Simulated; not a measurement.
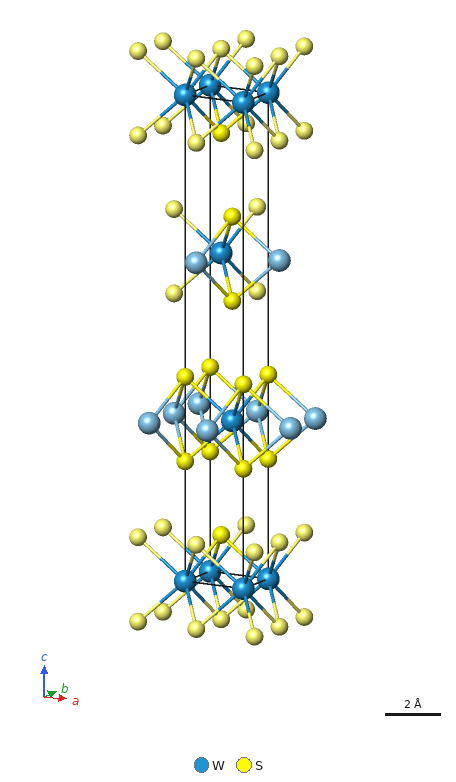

The starting structure (ball-and-stick view of the cell 3 times as large as that of the calculation, set on its symmetry axes, seen slightly off an axis; neighbours outside the cell are drawn fainter). Near neighbours in the crystal (not all of them lie inside the picture): W has 6 S at 2.41 Å; S has 3 W at 2.41 Å.

WS₂: geometry relaxation

System: WS₂ (3 atoms in the cell).
Method: DFT, PBE-D4, plane waves, PAW, no spin polarisation.

The structure was built on a prototype by a generator. The geometry comes from this level: PBE.

Input file:
```yaml
crystal:
  lattice:
    - [1.5787673126, 0.9115017329, 6.0415736158]
    - [-1.5787673126, 0.9115017329, 6.0415736158]
    - [0.0, -1.8230034658, 6.0415736158]
  atoms:
    - { symbol: W, position: [-2.31004e-05, -2.31004e-05, -2.31004e-05] }
    - { symbol: S, position: [0.4201088908, 0.4201088908, 0.4201088908] }
    - { symbol: S, position: [0.2465808763, 0.2465808763, 0.2465808763] }
kpoints:
  mp_grid: { grid: [8, 8, 8] }
hamiltonian:
  xc: pbe
  dispersion: d4
scf:
  occupations: { method: fermi_dirac, width: 0.02 }
relax:
  f_tol: 0.005
  cell: {}
```

Launched with:
```bash
dft run input.yaml --threads 2 --pin off --max-ram 2211MiB --backend cpu --events-out ev --progress --plain --runs-dir out
```

Output:
```
basis.fft_grid_basis auto: the FFT boxes are laid along the combinations [[1, 0, -1], [0, 1, -1], [0, 0, 1]] of the cell's own vectors, 3.158, 3.158 and 6.311 Å long. The dense box has 24×24×45 points. Along the cell's own vectors, as sized, it would have 45×45×45, 3.52 times as many. Of the 6 symmetry operations that the crystal satisfies within crystal.symmetry.tolerance (time reversal apart; of a slab, those that keep its plane) the dense box along the cell's own vectors carries 6, and the one as laid loses 4 of those. basis.fft_grid_basis: typed keeps the cell's own vectors: state it where this run's energies or levels are differenced outside the engine with another run's, or held beside a run that keeps those vectors.
Engine: dft, aarch64-unknown-linux-gnu
Pseudopotentials: kind: paw
Pseudopotential: W, paw, valence charge 14, recommended cutoff 420 eV (normal), W.paw
Pseudopotential: S, paw, valence charge 6, recommended cutoff 420 eV (normal), S.paw
Functional definition: PBE
  parameter kappa = 0.804
  parameter beta = 0.06672455060314922
  exchange = pbe_x(kappa = kappa, mu = beta*pi^2/3)
  correlation = pbe_c(beta = beta)
Crystal: 3 atoms, lattice volume = 52.165 Å³
Basis set: ecut = 420 eV, 999 PW (Γ), FFT grids on a1−a3, a2−a3, a3, exchange–correlation on 48×48×90 points (8 copies of the dense FFT grid, shifted against one another)
Bands: 17, of which v1, the nominal top of the filled ones, is band 13 counted from 1 (12 counted from 0)
Symmetry: 6 space group operations
Space group: R3m (ITA 160), of the structure as read, at distance tolerance 3.7e-5 Å
k-points: 65 of 512 (time reversal used)
Non-local potential: W, projectors of the file, l = 0: 3, l = 1: 2, l = 2: 2, l = 3: 1
Non-local potential: S, projectors of the file, l = 0: 2, l = 1: 2, l = 2: 2
PAW form: soft (Blöchl's): semilocal exchange-correlation on the pseudo side does not see the compensation charge
PAW one-centre angular grid: W, 590 points (default); XC on 64 Gauss nodes
PAW one-centre angular grid: S, 110 points (default); XC on 64 Gauss nodes
Initial density: superposition of atomic densities (neutral atoms: chi_scale 0, normalization atom), corrected by the library's trained network
Initial wavefunctions: pseudopotential atomic-orbital guess
Functional: x = pbe(κ = 0.804, μ = 0.2195149727645171), c = pbe(β = 0.06672455060314922)
SCF iter   1: F=—  HF=-12192.701344 eV  |F-HF|=—  |Δ(HF+E_count)|=         —  Δρ=5.15e-3  dr2=5.33e-3  ethr=1.77e-3  ⟨swp⟩=6.0  Hψ=6563  notcnv=0
preconditioner: auto → none  [insulator: Δε(μ)=1.064 eV  Ē_g=8.834 eV  σ=0.020 eV  W_gap=1.00  n_scr=16 (ndim 8)  ℏωp=21.8 eV  f_vac=0.009  D(μ)=0.00/eV (n_scr^D=0)  ε∞_Penn≈7.1]
SCF iter   2: F=—  HF=-12192.704603 eV  |F-HF|=—  |Δ(HF+E_count)|=   3.26e-3  Δρ=2.66e-3  dr2=1.72e-3  ethr=2.05e-5  ⟨swp⟩=2.1  Hψ=2247  notcnv=0
SCF iter   3: F=—  HF=-12192.706628 eV  |F-HF|=—  |Δ(HF+E_count)|=   2.02e-3  Δρ=7.17e-4  dr2=6.26e-4  ethr=6.61e-6  ⟨swp⟩=2.0  Hψ=1820  notcnv=0
SCF iter   4: F=—  HF=-12192.706570 eV  |F-HF|=—  |Δ(HF+E_count)|=   5.83e-5  Δρ=1.42e-4  dr2=1.55e-5  ethr=2.41e-6  ⟨swp⟩=2.0  Hψ=1559  notcnv=0
SCF iter   5: F=—  HF=-12192.706570 eV  |F-HF|=—  |Δ(HF+E_count)|=   2.12e-8  Δρ=2.35e-5  dr2=6.72e-7  ethr=5.97e-8  ⟨swp⟩=2.0  Hψ=1606  notcnv=0
SCF iter   6: F=-12192.706570 eV  HF=-12192.706570 eV  |F-HF|=7.42e-9  |Δ(HF+E_count)|=   4.44e-8  Δρ=5.93e-6  dr2=2.85e-8  ethr=3.85e-10  ⟨swp⟩=5.0  Hψ=4362  notcnv=0
SCF 1 converged in 6 iterations: F = -12192.706570 eV  dr2 = 2.85e-8
  greatest PAW one-centre occupation: 1.000 electrons in one spin orbital (limit 2), on the W atom at site 0 (counted from 0), in its partial waves of l = 0
relax step   1: F+E_penalty+E_count = -12192.70656965 eV  Δ(F+E_penalty+E_count) = +0.000e0 eV  max|allowed force component| = 3.386e-3 eV/Å  Δτ_max = 0.0000 Å  P = +0.249 GPa  Ω = 52.165 Å³  (6 SCF iters, dr2 threshold 1.00e-7 eV, accepted)
Crystal: 3 atoms, lattice volume = 52.671 Å³
Initial density: handed on by an earlier stage of this run
Initial wavefunctions: those handed on with the density
iter 1 solved again at ethr=2.31e-6 eV; its pass at ethr=3.10e-3 eV (dr2=6.00e-4 eV) is discarded
SCF iter   1: F=—  HF=-12192.706616 eV  |F-HF|=—  |Δ(HF+E_count)|=         —  Δρ=9.47e-4  dr2=5.13e-4  ethr=2.31e-6  ⟨swp⟩=2.5  Hψ=6837  notcnv=0
preconditioner: auto → none  [insulator: Δε(μ)=1.100 eV  Ē_g=8.834 eV  σ=0.020 eV  W_gap=1.00  n_scr=16 (ndim 8)  ℏωp=21.7 eV  f_vac=0.012  D(μ)=0.00/eV (n_scr^D=0)  ε∞_Penn≈7.0]
SCF iter   2: F=—  HF=-12192.706601 eV  |F-HF|=—  |Δ(HF+E_count)|=   1.51e-5  Δρ=6.61e-4  dr2=5.72e-4  ethr=1.97e-6  ⟨swp⟩=2.0  Hψ=1560  notcnv=0
SCF iter   3: F=—  HF=-12192.706551 eV  |F-HF|=—  |Δ(HF+E_count)|=   5.02e-5  Δρ=4.27e-4  dr2=2.12e-4  ethr=1.97e-6  ⟨swp⟩=2.0  Hψ=1533  notcnv=0
SCF iter   4: F=—  HF=-12192.706494 eV  |F-HF|=—  |Δ(HF+E_count)|=   5.62e-5  Δρ=2.01e-4  dr2=3.12e-5  ethr=8.15e-7  ⟨swp⟩=1.0  Hψ=1107  notcnv=0
SCF iter   5: F=—  HF=-12192.706492 eV  |F-HF|=—  |Δ(HF+E_count)|=   2.33e-6  Δρ=5.35e-5  dr2=2.12e-6  ethr=1.20e-7  ⟨swp⟩=2.1  Hψ=1332  notcnv=0
SCF iter   6: F=—  HF=-12192.706492 eV  |F-HF|=—  |Δ(HF+E_count)|=   8.16e-8  Δρ=1.55e-5  dr2=3.84e-7  ethr=8.15e-9  ⟨swp⟩=2.0  Hψ=1518  notcnv=0
SCF iter   7: F=-12192.706492 eV  HF=-12192.706492 eV  |F-HF|=6.26e-10  |Δ(HF+E_count)|=   6.19e-8  Δρ=3.55e-6  dr2=3.90e-9  ethr=9.84e-10  ⟨swp⟩=5.0  Hψ=3883  notcnv=0
SCF 2 converged in 7 iterations: F = -12192.706492 eV  dr2 = 3.90e-9
relax step   2: F+E_penalty+E_count = -12192.70649218 eV  Δ(F+E_penalty+E_count) = +7.747e-5 eV  max|allowed force component| = 3.770e-2 eV/Å  Δτ_max = 0.0124 Å  P = -0.113 GPa  Ω = 52.671 Å³  energy of the carried Pulay correction = -9.233e-5 eV  (7 SCF iters, dr2 threshold 2.56e-7 eV, accepted)
Crystal: 3 atoms, lattice volume = 52.468 Å³
iter 1 solved again at ethr=4.74e-7 eV; its pass at ethr=3.10e-3 eV (dr2=1.23e-4 eV) is discarded
SCF iter   1: F=—  HF=-12192.706818 eV  |F-HF|=—  |Δ(HF+E_count)|=         —  Δρ=3.80e-4  dr2=1.16e-4  ethr=4.74e-7  ⟨swp⟩=2.0  Hψ=6672  notcnv=0
preconditioner: auto → none  [insulator: Δε(μ)=1.086 eV  Ē_g=8.840 eV  σ=0.020 eV  W_gap=1.00  n_scr=16 (ndim 8)  ℏωp=21.7 eV  f_vac=0.010  D(μ)=0.00/eV (n_scr^D=0)  ε∞_Penn≈7.1]
SCF iter   2: F=—  HF=-12192.706776 eV  |F-HF|=—  |Δ(HF+E_count)|=   4.24e-5  Δρ=1.74e-4  dr2=1.59e-5  ethr=4.46e-7  ⟨swp⟩=2.0  Hψ=1560  notcnv=0
SCF iter   3: F=—  HF=-12192.706773 eV  |F-HF|=—  |Δ(HF+E_count)|=   2.10e-6  Δρ=9.17e-5  dr2=2.13e-6  ethr=6.12e-8  ⟨swp⟩=2.0  Hψ=1547  notcnv=0
iter 4 did not close the SCF: its close was put off for the readings that it lacked (scf_convergence_deferred on its scf_iter line)
SCF iter   4: F=-12192.706774 eV  HF=-12192.706774 eV  |F-HF|=3.78e-8  |Δ(HF+E_count)|=   1.76e-7  Δρ=1.72e-5  dr2=1.30e-7  ethr=8.20e-9  ⟨swp⟩=2.4  Hψ=1639  notcnv=0
iter 5 did not close the SCF: its close was put off for the readings that it lacked (scf_convergence_deferred on its scf_iter line)
SCF iter   5: F=-12192.706774 eV  HF=-12192.706774 eV  |F-HF|=1.36e-10  |Δ(HF+E_count)|=   1.58e-8  Δρ=1.59e-6  dr2=1.46e-9  ethr=4.98e-10  ⟨swp⟩=2.4  Hψ=1516  notcnv=0
SCF iter   6: F=-12192.706774 eV  HF=-12192.706774 eV  |F-HF|=7.28e-12  |Δ(HF+E_count)|=  7.02e-10  Δρ=3.13e-7  dr2=2.93e-11  ethr=5.61e-12  ⟨swp⟩=1.6  Hψ=3306  notcnv=0
SCF 3 converged in 6 iterations: F = -12192.706774 eV  dr2 = 2.93e-11
relax step   3: F+E_penalty+E_count = -12192.70677367 eV  Δ(F+E_penalty+E_count) = -2.815e-4 eV  max|allowed force component| = 1.255e-3 eV/Å  Δτ_max = 0.0051 Å  P = +0.002 GPa  Ω = 52.468 Å³  energy of the carried Pulay correction = -5.561e-5 eV  (6 SCF iters, dr2 threshold 1.84e-7 eV, accepted)
Initial wavefunctions: pseudopotential atomic-orbital guess (no wavefunctions were taken with the density)
iter 1 solved again at ethr=3.02e-7 eV; its pass at ethr=3.10e-3 eV (dr2=7.84e-5 eV) is discarded
SCF iter   1: F=—  HF=-12192.706845 eV  |F-HF|=—  |Δ(HF+E_count)|=         —  Δρ=2.29e-5  dr2=1.32e-8  ethr=3.02e-7  ⟨swp⟩=3.0  Hψ=9539  notcnv=0
eigensolver tolerance schedule: the retry pair's looser diagonalisation over-reported the residual by 5957.07 of it (diagonalisation noise at 1.38 of the residual, at the tolerance the schedule requests for it); recorded, not acted on — ethr = c·dr2/N_el stays at c = 1.0e-1
preconditioner: auto → none  [insulator: Δε(μ)=1.089 eV  Ē_g=8.840 eV  σ=0.020 eV  W_gap=1.00  n_scr=16 (ndim 8)  ℏωp=21.7 eV  f_vac=0.010  D(μ)=0.00/eV (n_scr^D=0)  ε∞_Penn≈7.1]
SCF iter   2: F=—  HF=-12192.706828 eV  |F-HF|=—  |Δ(HF+E_count)|=   1.68e-5  Δρ=1.14e-5  dr2=3.46e-9  ethr=5.06e-11  ⟨swp⟩=3.5  Hψ=2530  notcnv=0
SCF iter   3: F=—  HF=-12192.706829 eV  |F-HF|=—  |Δ(HF+E_count)|=   7.45e-7  Δρ=2.34e-6  dr2=1.04e-8  ethr=1.33e-11  ⟨swp⟩=2.9  Hψ=2221  notcnv=0  recentre
SCF iter   4: F=—  HF=-12192.706829 eV  |F-HF|=—  |Δ(HF+E_count)|=   3.13e-9  Δρ=9.51e-7  dr2=4.06e-10  ethr=1.33e-11  ⟨swp⟩=2.0  Hψ=1559  notcnv=0
SCF iter   5: F=-12192.706829 eV  HF=-12192.706829 eV  |F-HF|=6.66e-10  |Δ(HF+E_count)|=   2.08e-9  Δρ=4.02e-7  dr2=1.94e-11  ethr=1.00e-12  ⟨swp⟩=5.6  Hψ=5941  notcnv=0
SCF 4 converged in 5 iterations: F = -12192.706829 eV  dr2 = 1.94e-11
relax step   4: F+E_penalty+E_count = -12192.70682871 eV  Δ(F+E_penalty+E_count) = -5.504e-5 eV  max|allowed force component| = 1.231e-3 eV/Å  Δτ_max = 0.0000 Å  P = +0.002 GPa  Ω = 52.468 Å³  stress off target by 9.66e-3 GPa  SCF on the basis re-selected at this cell (its energy is not comparable with the rows above)  (5 SCF iters)
```

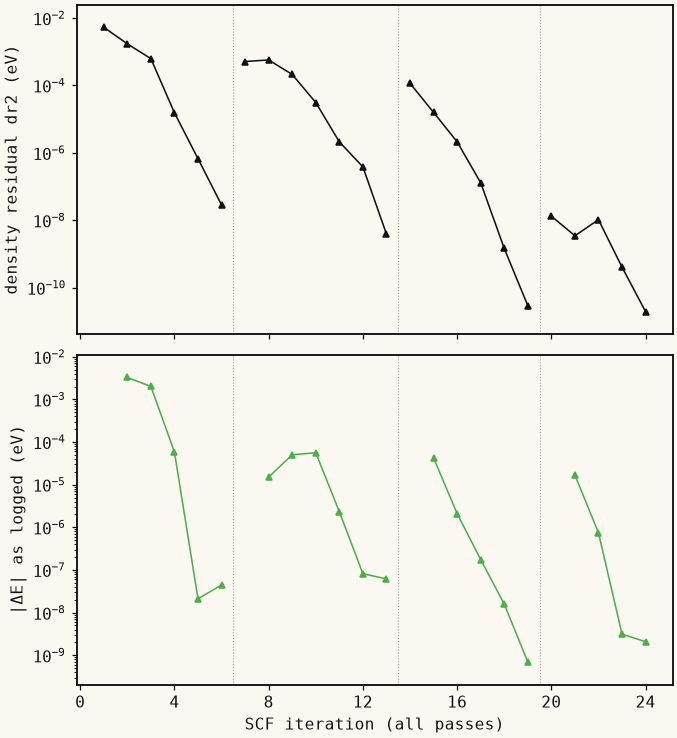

Convergence of the self-consistent field: density residual dr2 and size of the energy change against the SCF iteration. The dotted lines part the SCF passes of the relaxation: geometry steps, rejected trials and re-solves on a re-selected basis. The passes take 6, 7, 6 and 5 iterations.

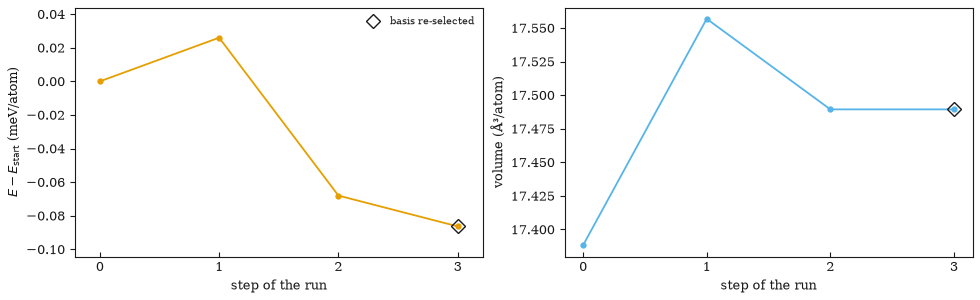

Progress of the relaxation, step by step (the first geometry is step 0 here and step 1 in the log). The energy falls by 0.1 meV per atom in 2 geometry steps. Largest force component: 0.0034 eV/Å at the start, 0.0012 eV/Å at the end. Pressure: 0.25 GPa at the start and 0.00 GPa at the end. The largest moves relative to the cell, 0.007 Å, are those of S2 and S3. W stays in place. Cell: a = b 3.158 → 3.159 Å (0.0 %), c 18.125 → 18.214 Å (+0.5 %). Volume +0.6 %. The space group stays R3m (No. 160). A last SCF at the same geometry on a re-selected plane-wave basis shifts the energy by next to nothing (0.0 meV per atom). (Atoms are counted from 1 in the order of the input.)

```
basis re-selected at this cell: Δ(F+E_penalty+E_count) = -5.504e-5 eV, ΔP = +0.000 GPa vs the last step (what re-selecting the basis moved, of the pressure what is left beyond the Pulay correction that the steps carried, after the strain that the cell walked since its last selection, with what the two solves' SCF thresholds leave and, on support functions, any second-order correction that the steps lacked; it is no measure of the basis error at this ecutwfc). This SCF's stress stands 9.66e-3 GPa from its target on what of the cell is left free (relax.cell.stress_tol is 5.00e-2 GPa) and its largest allowed force component is 1.23e-3 eV/Å (relax.f_tol is 5.00e-3 eV/Å): within both
SCF converged after 5 iterations
Free energy (F): -12192.706829 eV
Harris-Foulkes:  -12192.706829 eV  (|F-HF|=6.66e-10)
Internal energy: -12192.706829 eV  (E = F + TS)
E sigma→0 (E₀):  -12192.706829 eV
Fermi energy:    12.568062 eV
--- Per-component energies (eV) ---
  E_band       = -179.970007
  E_kinetic    = 667.168405
  E_local      = -1683.227493  (includes V_loc(G=0)·N_el)
  E_nonlocal   = 57.419566
  E_hartree    = 664.697602
  E_xc         = -462.562400
  E_vxc        = -415.597442  (∫ρ·V_xc dr)
  E_paw        = -9763.162160  (= ΣΔE_a)
  E_vpaw       = -135.128210  (= ΣTr[D̂ρ^β])
  E_aug_tail   = -0.000063  (compensation charges beyond the density's cutoff)
  E_ewald      = -1671.690194
  E_disp       = -1.350091  (pairwise vdW)
  E_smearing   = -0.000000  (= −TS)
  E_closure    = -0.000000  (closes the sum)
  Σ components = -12192.706829   (vs F -12192.706829, Δ=0.00e0)
--- Forces (eV/Å), atoms counted from 1 ---
  atom   1  W      0.00000000     0.00000000     0.00034745
  atom   2  S      0.00000000     0.00000000     0.00088311
  atom   3  S      0.00000000    -0.00000000    -0.00123093
  max |Σ_I F_I| component: 3.69e-7 eV/Å
--- Stress (GPa, compression-positive) ---
       -0.002151       0.000000       0.000000
        0.000000      -0.002151      -0.000000
        0.000000      -0.000000       0.009664
  P = ⅓ Tr σ = 0.0018 GPa (0.018 kbar)
--- Relaxed structure (3 steps of the walk, 3 accepted, 1 SCFs on fresh bases) ---
  F+E_penalty+E_count = -12192.70682871 eV   max|allowed force component| = 1.231e-3 eV/Å   (the final SCF, on the basis selected at the relaxed cell)
  cell:  # Å, volume = 52.4683 Å³
    - [1.5794575506640047, 0.9119002420494495, 6.071418355514447]
    - [-1.5794575506640047, 0.9119002420494495, 6.071418355514447]
    - [1.4032657610323387e-33, -1.8238004840989002, 6.071418355514447]
  atoms:
    - { symbol: W, position: [-2.1933177004149227e-5, -2.1933177004149227e-5, -2.1933177004149227e-5] }
    - { symbol: S, position: [0.41970013355944513, 0.41970013355944513, 0.4197001335594451] }
    - { symbol: S, position: [0.24698846631755908, 0.24698846631755908, 0.24698846631755902] }
```

Trajectory as extended XYZ (Å, eV, eV/Å), 4 frames, from step=1 to step=4:
```
3
Lattice="1.5788 0.9115 6.0416 -1.5788 0.9115 6.0416 0.0000 -1.8230 6.0416" Properties=species:S:1:pos:R:3:forces:R:3 step=1 energy=-12192.70657 pressure_GPa=0.25
W     0.0000    0.0000   -0.0004    0.0000   0.0000  -0.0005
S     0.0000    0.0000    7.6144    0.0000   0.0000   0.0034
S     0.0000    0.0000    4.4692    0.0000   0.0000  -0.0029
3
Lattice="1.5813 0.9130 6.0804 -1.5813 0.9130 6.0804 0.0000 -1.8260 6.0804" Properties=species:S:1:pos:R:3:forces:R:3 step=2 energy=-12192.70649 pressure_GPa=-0.11
W     0.0000    0.0000   -0.0004    0.0000   0.0000   0.0030
S     0.0000    0.0000    7.6507    0.0000   0.0000   0.0347
S     0.0000    0.0000    4.5104    0.0000   0.0000  -0.0377
3
Lattice="1.5795 0.9119 6.0714 -1.5795 0.9119 6.0714 0.0000 -1.8238 6.0714" Properties=species:S:1:pos:R:3:forces:R:3 step=3 energy=-12192.70677 pressure_GPa=0.00
W     0.0000    0.0000   -0.0004    0.0000   0.0000   0.0003
S     0.0000    0.0000    7.6445    0.0000   0.0000   0.0009
S     0.0000    0.0000    4.4987    0.0000   0.0000  -0.0013
3
Lattice="1.5795 0.9119 6.0714 -1.5795 0.9119 6.0714 0.0000 -1.8238 6.0714" Properties=species:S:1:pos:R:3:forces:R:3 step=4 energy=-12192.70683 pressure_GPa=0.00
W     0.0000    0.0000   -0.0004    0.0000   0.0000   0.0003
S     0.0000    0.0000    7.6445    0.0000   0.0000   0.0009
S     0.0000    0.0000    4.4987    0.0000   0.0000  -0.0012
```

Results in brief:

- outcome: converged
- space group (tolerance 0.01 Å): R3m (160)
- electrons treated: 26
- free energy: −12192.7068 eV
- Fermi energy: 12.568 eV
- pressure: 0.00 GPa
- final volume: 52.47 Å³
- largest force (length of the vector) at the end: 0.001 eV/Å
- final cell: a = 6.339 Å, b = 6.339 Å, c = 6.339 Å, α = 28.85°, β = 28.85°, γ = 28.85°
- hardware: 2 threads of Arm Neoverse N1, 90 GiB of memory available, shared host
- wall time: 19 s (CPU time 38 s)
- peak memory: 0.38 GiB

Notes:

Spin–orbit coupling is left out, which matters for W.
